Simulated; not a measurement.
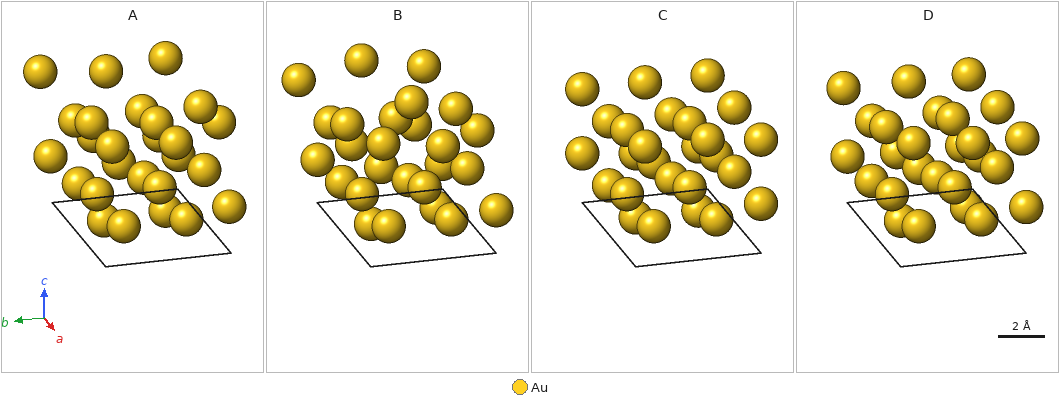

A Born-Oppenheimer molecular dynamics run of a slab of Au(110) (16 atoms in the cell), 900 fs long. 4 frames in shuffled order; frame C is the first. Style: spheres-only. Shown: the simulation cell, with the vacuum cut short, from a free direction. Atoms are followed out of the cell.

Level of theory: DFT PBE, scalar-relativistic, plane waves, PAW. Settings: plane-wave cutoff 420 eV; k-point mesh 2 × 2 × 1; Fermi-Dirac smearing 0.05 eV; low-accuracy preset; 4 atoms held fixed; constant energy (NVE); velocities drawn for 1400 K; time step 3 fs.

**Put the frames in order of time.**

C, D, A, B, at 0 fs, 75 fs, 312 fs, 900 fs; the root-mean-square distance from the start grows as 0.00, 0.24, 0.47, 0.70 Å. Root-mean-square distances from the starting positions over the second half, with the common drift of all atoms taken out: Au 0.61 Å. Against the typical shortest distance between atoms in the first frame, about 2.8 Å these are large excursions, but over 900 fs one can't yet tell strong vibration from the start of diffusion.

Limits of the set-up: the k-point mesh may be coarse for a cell with partly filled bands; the program's low-accuracy preset was used.

Timing: the PBE dynamics run behind this (16 atoms in its input) took 17 min on 4 threads of Intel Xeon Platinum 8488C (Sapphire Rapids), with a peak memory of 2.7 GiB. Launch command: `dft run input.yaml --threads 4 --pin off --max-ram 10240MiB --backend cpu --events-out ev --progress --plain --runs-dir out`. The host was shared with other jobs. The program was a development build.
